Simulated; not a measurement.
Si: single-point calculation

System: Si (4 atoms in the cell).
Method: DFT, PBE, plane waves, PAW, no spin polarisation.

The structure was built on a prototype by a generator. The geometry comes from this level: r2SCAN (a point of a series of strains). It belongs to a series of runs on one base structure; here: epitaxial_xy strain -4.0%. Figures and captions count atoms from 1; the log counts them from 0 in places.

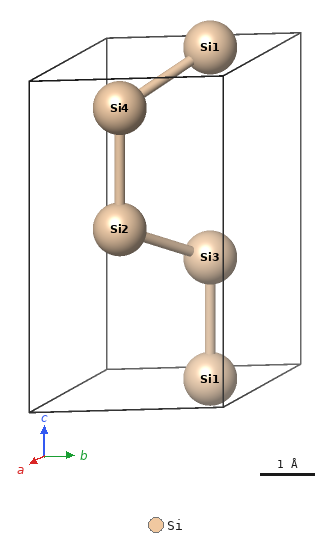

*The structure (ball-and-stick view of the cell of the calculation, seen slightly off an axis; atoms are numbered from 1 in the order of the input).*

Near neighbours in the crystal (not all of them lie inside the picture): Si has 4 Si at 2.29 to 2.36 Å.

Summary:

```tsv
quantity	value
outcome	converged
space group (tolerance 0.01 Å)	P6₃/mmc (194)
electrons treated	16
free energy	−2542.9536 eV
Fermi energy	7.467 eV
band gap	0.23 eV
pressure	8.27 GPa
largest force (length of the vector)	0.031 eV/Å
hardware	2 threads of AMD EPYC (Zen 3), 264 GiB of memory available, shared host
wall time	1.6 s (CPU time 3.1 s)
peak memory	0.49 GiB
```

Input file:
```yaml
crystal:
  lattice:
    - [3.6788443766, 0.0, 0.0]
    - [-1.8394221883, 3.1859726867, 0.0]
    - [0.0, 0.0, 6.4357401288]
  atoms:
    - { symbol: Si, position: [0.3333333333, 0.6666666667, 0.0044737245] }
    - { symbol: Si, position: [0.6666666667, 0.3333333333, 0.5044737245] }
    - { symbol: Si, position: [0.3333333333, 0.6666666667, 0.3705262755] }
    - { symbol: Si, position: [0.6666666667, 0.3333333333, 0.8705262755] }
kpoints:
  mp_grid: { grid: [12, 12, 4] }
  band_path:
    path:
      - [0.0, 0.0, 0.0]
      - [0.5, 0.0, 0.0]
      - [0.3333333333, 0.3333333333, 0.0]
      - [0.0, 0.0, 0.5]
      - [0.5, 0.0, 0.5]
      - [0.3333333333, 0.3333333333, 0.5]
    npoints: 1
hamiltonian:
  xc: pbe
scf:
  occupations: { method: fermi_dirac, width: 0.02 }
  n_extra_bands: 5
output:
  forces: true
  stress: true
  eigenvalues: true
  write_density: true
  write_potential: true
  elf: true
  volumetric_format: npy
```

Run as:
```bash
dft run input.yaml --threads 2 --pin off --max-ram 18432MiB --backend cpu --events-out ev --progress --plain --runs-dir out
```

Log:
```
scf.n_extra_bands = 5 over 8 filled bands (N_el = 16.0): the run solves 13 bands
Engine: dft, x86_64-unknown-linux-gnu
Pseudopotentials: kind: paw
Pseudopotential: Si, paw, valence charge 4, recommended cutoff 420 eV (normal), Si.paw
Functional definition: PBE
  parameter kappa = 0.804
  parameter beta = 0.06672455060314922
  exchange = pbe_x(kappa = kappa, mu = beta*pi^2/3)
  correlation = pbe_c(beta = beta)
Crystal: 4 atoms, lattice volume = 75.431 Å³
Basis set: ecut = 420 eV, 1485 PW (Γ), exchange–correlation on 50×50×90 points (8 copies of the dense FFT grid, shifted against one another)
Bands: 13, of which v1, the nominal top of the filled ones, is band 8 counted from 1 (7 counted from 0)
Symmetry: 24 space group operations
Space group: P63/mmc (ITA 194), of the structure as read, at distance tolerance 4.2e-5 Å
k-points: 57 of 576
Non-local potential: Si, projectors of the file, l = 0: 2, l = 1: 2, l = 2: 2
PAW form: soft (Blöchl's): semilocal exchange-correlation on the pseudo side does not see the compensation charge
PAW one-centre angular grid: Si, 110 points (default); XC on 64 Gauss nodes
Initial density: superposition of atomic densities (neutral atoms: chi_scale 0, normalization atom), corrected by the library's trained network
Initial wavefunctions: pseudopotential atomic-orbital guess
Functional: x = pbe(κ = 0.804, μ = 0.2195149727645171), c = pbe(β = 0.06672455060314922)
SCF iter   1: F=—  HF=-2542.952537 eV  |F-HF|=—  |Δ(HF+E_count)|=         —  Δρ=1.51e-3  dr2=2.60e-3  ethr=1.77e-3  ⟨swp⟩=6.9  Hψ=5417  notcnv=0
preconditioner: auto → none  [insulator: Δε(μ)=0.254 eV  Ē_g=8.451 eV  σ=0.020 eV  W_gap=1.00  n_scr=10 (ndim 8)  ℏωp=17.1 eV  f_vac=0.000  D(μ)=0.00/eV (n_scr^D=0)  ε∞_Penn≈5.1]
SCF iter   2: F=—  HF=-2542.953238 eV  |F-HF|=—  |Δ(HF+E_count)|=   7.01e-4  Δρ=6.00e-4  dr2=2.99e-4  ethr=1.62e-5  ⟨swp⟩=2.2  Hψ=1830  notcnv=0  defer=41
SCF iter   3: F=—  HF=-2542.953643 eV  |F-HF|=—  |Δ(HF+E_count)|=   4.06e-4  Δρ=1.59e-4  dr2=1.50e-5  ethr=1.87e-6  ⟨swp⟩=2.1  Hψ=1252  notcnv=0  defer=41
SCF iter   4: F=—  HF=-2542.953645 eV  |F-HF|=—  |Δ(HF+E_count)|=   1.34e-6  Δρ=1.31e-5  dr2=1.75e-7  ethr=9.37e-8  ⟨swp⟩=2.1  Hψ=1117  notcnv=0  defer=41
iter 5 did not close the SCF: its close was put off for the readings that it lacked (scf_convergence_deferred on its scf_iter line)
SCF iter   5: F=-2542.953645 eV  HF=-2542.953645 eV  |F-HF|=5.89e-9  |Δ(HF+E_count)|=   4.04e-7  Δρ=2.64e-6  dr2=3.10e-9  ethr=1.09e-9  ⟨swp⟩=2.0  Hψ=1145  notcnv=0  defer=41
SCF iter   6: F=-2542.953645 eV  HF=-2542.953645 eV  |F-HF|=7.05e-11  |Δ(HF+E_count)|=   7.03e-9  Δρ=2.16e-7  dr2=2.02e-11  ethr=1.94e-11  ⟨swp⟩=8.5  Hψ=4795  notcnv=0
SCF 1 converged in 6 iterations: F = -2542.953645 eV  dr2 = 2.02e-11
  greatest PAW one-centre occupation: 0.638 electrons in one spin orbital (limit 2), on the Si atom at site 3 (counted from 0), in its partial waves of l = 0
```

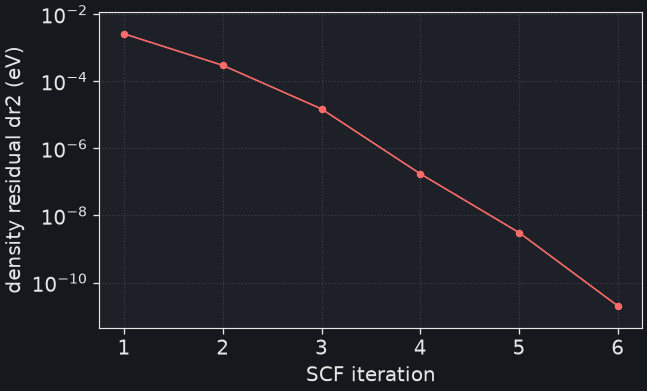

*Convergence of the self-consistent field: density residual dr2 against the SCF iteration.*

The residual falls at every step.

```
NSCF: frozen V_eff on 6 k-points
SCF converged after 6 iterations
Free energy (F): -2542.953645 eV
Harris-Foulkes:  -2542.953645 eV  (|F-HF|=7.05e-11)
Internal energy: -2542.953640 eV  (E = F + TS)
E sigma→0 (E₀):  -2542.953642 eV
Entropy (-TS):   -0.000006 eV (-0.001 meV/atom)
Fermi energy:    7.466970 eV
--- Per-component energies (eV) ---
  E_band       = 26.332987
  E_kinetic    = 165.641512
  E_local      = -102.668740  (includes V_loc(G=0)·N_el)
  E_nonlocal   = 105.602455
  E_hartree    = 28.730306
  E_xc         = -222.580040
  E_vxc        = -189.369255  (∫ρ·V_xc dr)
  E_paw        = -2051.663975  (= ΣΔE_a)
  E_vpaw       = -10.333622  (= ΣTr[D̂ρ^β])
  E_aug_tail   = 0.000024  (compensation charges beyond the density's cutoff)
  E_ewald      = -466.015181
  E_smearing   = -0.000006  (= −TS)
  E_closure    = 0.000000  (closes the sum)
  Σ components = -2542.953645   (vs F -2542.953645, Δ=0.00e0)
--- Forces (eV/Å), atoms counted from 1 ---
  atom   1  Si     0.00000000    -0.00000000     0.03105767
  atom   2  Si    -0.00000000     0.00000000     0.03105767
  atom   3  Si     0.00000000    -0.00000000    -0.03105767
  atom   4  Si    -0.00000000     0.00000000    -0.03105767
  max |Σ_I F_I| component: 3.70e-17 eV/Å
--- Stress (GPa, compression-positive) ---
       11.682665      -0.000000      -0.000000
        0.000000      11.682665       0.000000
       -0.000000       0.000000       1.440485
  P = ⅓ Tr σ = 8.2686 GPa (82.686 kbar)
--- Band table (eV; the first three rows and the last of 57) ---
  k-point 0: bands = ["-5.5162", "-3.3522", "-0.5358", "5.9439", "5.9439", "6.3474", "7.3502", "7.3502", "8.7155", "9.0590", "9.4224", "9.4224", "11.4836"]
  k-point 1: bands = ["-5.3222", "-3.9248", "0.4135", "4.6571", "6.0898", "6.0898", "7.0416", "7.0416", "9.2258", "9.7190", "9.7190", "9.7746", "11.0894"]
  k-point 2: bands = ["-4.7587", "-4.7587", "2.3567", "2.3567", "6.4981", "6.4981", "6.4981", "6.4981", "9.6533", "9.6533", "10.3581", "10.3581", "10.3581"]
  k-point 56: bands = ["-1.7219", "-1.7219", "-0.4376", "-0.4376", "2.3457", "2.3457", "4.7824", "4.7824", "8.4468", "8.4468", "10.2745", "10.2745", "13.8026"]
```

File bands.tsv:
```
# k_distance	band_0	band_1	band_2	band_3	band_4	band_5	band_6	band_7	band_8	band_9	band_10	band_11	band_12
# fermi_ev = 7.466970
# lock_threshold_ev = 1e-6
# [0, 0, 0] at k_distance = 0.000000
# [0.5, 0, 0] at k_distance = 0.986070
# [0.3333333333, 0.3333333333, 0] at k_distance = 1.555378
# [0, 0, 0.5] at k_distance = 2.794222
# [0.5, 0, 0.5] at k_distance = 3.780292
# [0.3333333333, 0.3333333333, 0.5] at k_distance = 4.349600
# levels_relative_to = fermi_ev
# free_energy_ev = -2542.953645
# largest_residual_norms_ev = 1.154e-3 1.352e-3 9.573e-4 9.236e-4 7.830e-4 8.331e-4 1.344e-3 1.465e-3 7.202e-4 1.641e-3 1.484e-3 1.522e-3 4.059e-3
0.000000	-12.983125	-10.819209	-8.002756	-1.523077	-1.523077	-1.119574	-0.116767	-0.116767	1.248490	1.592024	1.955477	1.955477	4.016587
0.986070	-10.516886	-8.929737	-8.254940	-6.613192	-5.299553	-3.604758	-3.271130	-1.764945	0.271907	2.135292	2.224153	2.832749	3.628976
1.555378	-9.464251	-9.464251	-7.124135	-7.124135	-5.791940	-4.142578	-4.142578	-4.036838	0.116777	4.682700	4.682700	4.887096	4.887096
2.794222	-12.225622	-12.225622	-5.110221	-5.110221	-0.968888	-0.968888	-0.968888	-0.968888	2.186375	2.186375	2.891112	2.891112	2.891112
3.780292	-9.840803	-9.840803	-7.824729	-7.824729	-3.172318	-3.172318	-2.672927	-2.672927	0.450421	0.450421	1.207429	1.207429	5.251588
4.349600	-9.188863	-9.188863	-7.904567	-7.904567	-5.121284	-5.121284	-2.684560	-2.684560	0.979815	0.979815	2.807580	2.807580	6.335668
```

File rho_z.tsv:
```
# z_ang	rho[e/angstrom^3]
# format = dft-planar-average/11
# lattice	3.678844377	0.000000000	0.000000000
# lattice	-1.839422188	3.185972687	0.000000000
# lattice	0.000000000	0.000000000	6.435740129
# sites	4
# site	14	0.000000000	2.123981791	0.028791728
# site	14	1.839422188	1.061990896	3.246661793
# site	14	0.000000000	2.123981791	2.384610820
# site	14	1.839422188	1.061990896	5.602480884
0.000000	2.761102e-1
0.143016	2.401231e-1
0.286033	2.092298e-1
0.429049	1.862093e-1
0.572066	1.695034e-1
0.715082	1.558244e-1
0.858099	1.437125e-1
1.001115	1.342966e-1
1.144132	1.293115e-1
1.287148	1.296519e-1
1.430164	1.352611e-1
1.573181	1.451176e-1
1.716197	1.574486e-1
1.859214	1.713644e-1
2.002230	1.886772e-1
2.145247	2.126713e-1
2.288263	2.444522e-1
2.431280	2.806496e-1
2.574296	3.138191e-1
2.717312	3.352712e-1
2.860329	3.389002e-1
3.003345	3.236567e-1
3.146362	2.939234e-1
3.289378	2.578389e-1
3.432395	2.237523e-1
3.575411	1.967488e-1
3.718428	1.772787e-1
3.861444	1.624490e-1
4.004461	1.495445e-1
4.147477	1.385476e-1
4.290493	1.311699e-1
4.433510	1.287989e-1
4.576526	1.318371e-1
4.719543	1.397625e-1
4.862559	1.510791e-1
5.005576	1.641643e-1
5.148592	1.793845e-1
5.291609	1.996785e-1
5.434625	2.276862e-1
5.577641	2.623911e-1
5.720658	2.981732e-1
5.863674	3.264917e-1
6.006691	3.395116e-1
6.149707	3.334820e-1
6.292724	3.101457e-1
```

File v_z.tsv:
```
# z_ang	v_es[eV]	v_tot[eV]
# format = dft-planar-average/11
# xc	pbe
# density_cutoff_ev	1680
# datasets	Si=:simpson_from_first_knot:soft
# lattice	3.678844377	0.000000000	0.000000000
# lattice	-1.839422188	3.185972687	0.000000000
# lattice	0.000000000	0.000000000	6.435740129
# sites	4
# site	14	0.000000000	2.123981791	0.028791728
# site	14	1.839422188	1.061990896	3.246661793
# site	14	0.000000000	2.123981791	2.384610820
# site	14	1.839422188	1.061990896	5.602480884
0.000000	-3.364446e0	-1.473236e1
0.143016	-2.314293e0	-1.320918e1
0.286033	-7.947062e-1	-1.104255e1
0.429049	1.162325e0	-8.325966e0
0.572066	3.370715e0	-5.395083e0
0.715082	5.504720e0	-2.760277e0
0.858099	7.120360e0	-7.793706e-1
1.001115	8.070436e0	4.194417e-1
1.144132	8.517012e0	9.393818e-1
1.287148	8.486331e0	9.060738e-1
1.430164	7.982193e0	3.102412e-1
1.573181	6.956793e0	-9.843445e-1
1.716197	5.257922e0	-3.059066e0
1.859214	3.090075e0	-5.755157e0
2.002230	8.992696e-1	-8.687151e0
2.145247	-1.011462e0	-1.134720e1
2.288263	-2.468680e0	-1.343424e1
2.431280	-3.473007e0	-1.488349e1
2.574296	-4.252623e0	-1.589165e1
2.717312	-4.792371e0	-1.655181e1
2.860329	-4.885196e0	-1.666801e1
3.003345	-4.496492e0	-1.618893e1
3.146362	-3.782237e0	-1.529901e1
3.289378	-2.888008e0	-1.404742e1
3.432395	-1.617200e0	-1.220503e1
3.575411	1.387666e-1	-9.739315e0
3.718428	2.250777e0	-6.854960e0
3.861444	4.475350e0	-4.012942e0
4.004461	6.398803e0	-1.674193e0
4.147477	7.668932e0	-8.462146e-2
4.290493	8.350607e0	7.538230e-1
4.433510	8.563485e0	9.889948e-1
4.576526	8.291180e0	6.848921e-1
4.719543	7.546802e0	-2.397823e-1
4.862559	6.190597e0	-1.928518e0
5.005576	4.203750e0	-4.348076e0
5.148592	1.974213e0	-7.224472e0
5.291609	-1.039240e-1	-1.007697e1
5.434625	-1.803528e0	-1.247143e1
5.577641	-3.014750e0	-1.423195e1
5.720658	-3.880880e0	-1.542675e1
5.863674	-4.568153e0	-1.627621e1
6.006691	-4.900789e0	-1.668771e1
6.149707	-4.746536e0	-1.649499e1
6.292724	-4.163684e0	-1.578227e1
```

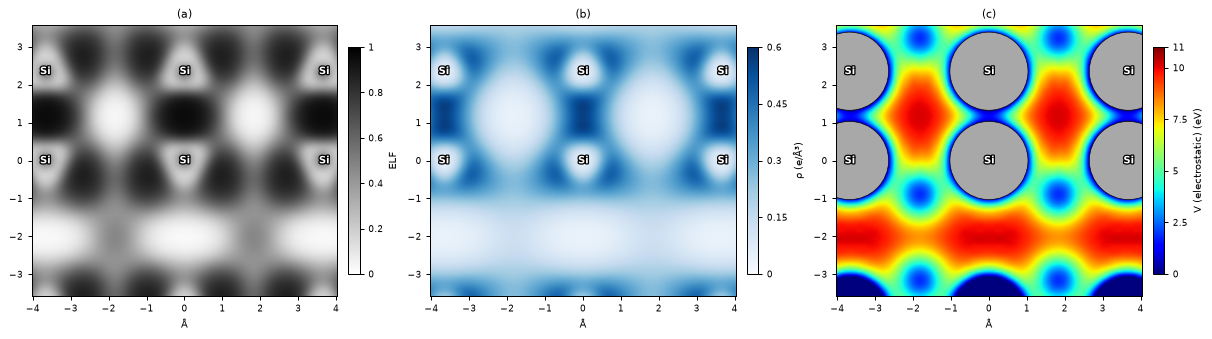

*(a) electron localisation function; (b) valence pseudo-density; (c) electrostatic potential energy of an electron on the (100) plane of the conventional cell. Grey discs, where drawn, cover atomic cores.*

Si–Si (2.36 Å): ρ is about 0.56 e/Å³ halfway, a local maximum along the line; the ELF peaks at about 0.95 between the atoms, which marks a covalent bond. Away from the nuclei the density in this plane falls to 0.04 e/Å³ at its lowest. Outside the cores the potential energy rises away from the atoms and is highest about 2.0 Å from the nearest atoms; outside the discs it spans about 10 eV, and its zero is arbitrary. In a PAW calculation such maps are meaningful between the atoms, not at the nuclei.

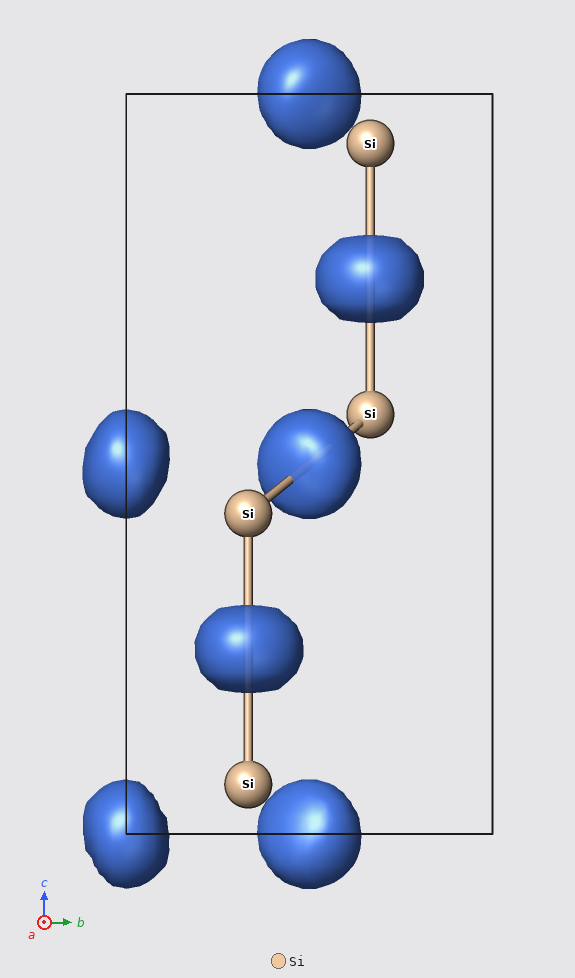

*Isosurface of the ELF at 0.9 (blue), seen along the a axis. Core shells and regions of very low density are left out. Sticks mark near contacts. The outline is the cell set on symmetry axes.*

The ELF exceeds this value in eight regions between bonded Si–Si atoms (shared pairs), counted in one cell of 4 atoms.
